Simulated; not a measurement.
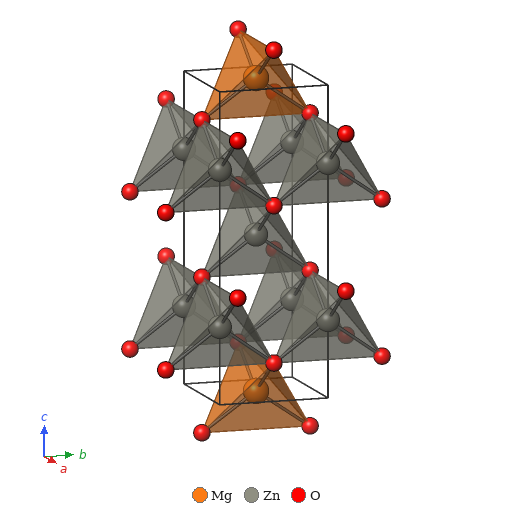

System: MgZn₃O₄, space group P-4m2 (No. 115) (cell built by us, not taken from a database). The picture shows the cell.

Starting cell:
```
CELL_PARAMETERS angstrom
3.27372 0.00000 0.00000
0.00000 3.27372 0.00000
0.00000 0.00000 9.16625
ATOMIC_POSITIONS crystal
Mg 0.50000 0.50000 0.00000
Zn 0.00000 0.00000 0.75113
Zn 0.00000 0.00000 0.24887
Zn 0.50000 0.50000 0.50000
O 0.50000 0.00000 0.87742
O 0.00000 0.50000 0.12258
O 0.50000 0.00000 0.37457
O 0.00000 0.50000 0.62543
```

Calculation: harmonic phonon frequencies at the irreducible points of a q mesh with atoms at rest in the given cell, q in fractions of the reciprocal cell vectors, no long-range term at q = 0, imaginary frequencies are negative, the first points where there are many; plane waves with PAW datasets. Level: PBE, no spin polarisation.

```json
{"setting": "wave cutoff", "value": "420 eV"}
{"setting": "k mesh", "value": "8×8×4"}
{"setting": "occupations", "value": "fixed"}
{"setting": "pressure", "value": "0 GPa"}
{"setting": "phonon method", "value": "linear response"}
{"setting": "q mesh", "value": "2×2×1"}
```

Predict the phonon frequencies at several wave vectors (in fractions of the reciprocal vectors of the given cell).

No frequency is imaginary, so the structure is stable to these displacements at the wave vectors computed. The highest mode among the wave vectors computed lies at 576.3 cm⁻¹, at (0 0 0) (at the zone centre itself the field of polar modes is left out).

| at | frequency (cm⁻¹) |
| --- | --- |
| (0 0 0) | 0.0 |
| (0 0 0) | 0.0 |
| (0 0 0) | 0.0 |
| (0 0 0) | 101.8 |
| (0 0 0) | 101.8 |
| (0 0 0) | 110.9 |
| (0 0 0) | 110.9 |
| (0 0 0) | 171.8 |
| (0 0 0) | 172.3 |
| (0 0 0) | 172.3 |
| (0 0 0) | 200.3 |
| (0 0 0) | 299.8 |
| (0 0 0) | 368.0 |
| (0 0 0) | 368.0 |
| (0 0 0) | 395.6 |
| (0 0 0) | 396.5 |
| (0 0 0) | 396.5 |
| (0 0 0) | 428.7 |
| (0 0 0) | 428.7 |
| (0 0 0) | 508.9 |
| (0 0 0) | 511.2 |
| (0 0 0) | 511.2 |
| (0 0 0) | 524.3 |
| (0 0 0) | 576.3 |
| (0 −0.5 0) | 89.8 |
| (0 −0.5 0) | 91.5 |
| (0 −0.5 0) | 93.2 |
| (0 −0.5 0) | 95.0 |
| (0 −0.5 0) | 95.8 |
| (0 −0.5 0) | 141.8 |
| (0 −0.5 0) | 150.5 |
| (0 −0.5 0) | 177.1 |
| (0 −0.5 0) | 219.0 |
| (0 −0.5 0) | 231.0 |
| (0 −0.5 0) | 298.4 |
| (0 −0.5 0) | 354.2 |
| (0 −0.5 0) | 384.6 |
| (0 −0.5 0) | 394.8 |
| (0 −0.5 0) | 397.6 |
| (0 −0.5 0) | 413.7 |
| (0 −0.5 0) | 416.6 |
| (0 −0.5 0) | 463.6 |
| (0 −0.5 0) | 470.1 |
| (0 −0.5 0) | 504.9 |
| (0 −0.5 0) | 516.0 |
| (0 −0.5 0) | 519.8 |
| (0 −0.5 0) | 529.4 |
| (0 −0.5 0) | 531.5 |
| (−0.5 −0.5 0) | 129.2 |
| (−0.5 −0.5 0) | 130.3 |
| (−0.5 −0.5 0) | 134.0 |
| (−0.5 −0.5 0) | 134.0 |
| (−0.5 −0.5 0) | 143.3 |
| (−0.5 −0.5 0) | 179.6 |
| (−0.5 −0.5 0) | 179.6 |
| (−0.5 −0.5 0) | 240.9 |
| (−0.5 −0.5 0) | 240.9 |
| (−0.5 −0.5 0) | 243.1 |
| (−0.5 −0.5 0) | 361.0 |
| (−0.5 −0.5 0) | 361.0 |
(the first 60 of 72 rows)

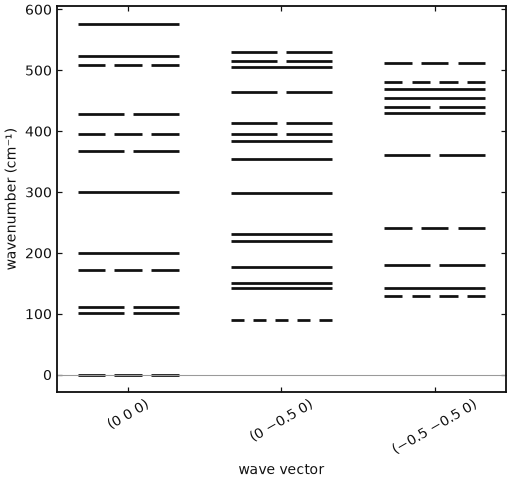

Imaginary frequencies are drawn as negative.

Caveats: response not fully shown to be converged on the k mesh.

Time and hardware: the PBE phonon run behind this took 25 min of wall time on one thread of Intel Xeon 6975P-C (Granite Rapids), with a peak memory of 2.1 GiB. Launch command: `dft run input.yaml --threads 1 --pin off --max-ram 2560MiB --backend cpu --events-out ev --progress --plain --runs-dir out`. The host was shared, so the time is rough. The program was a development build.
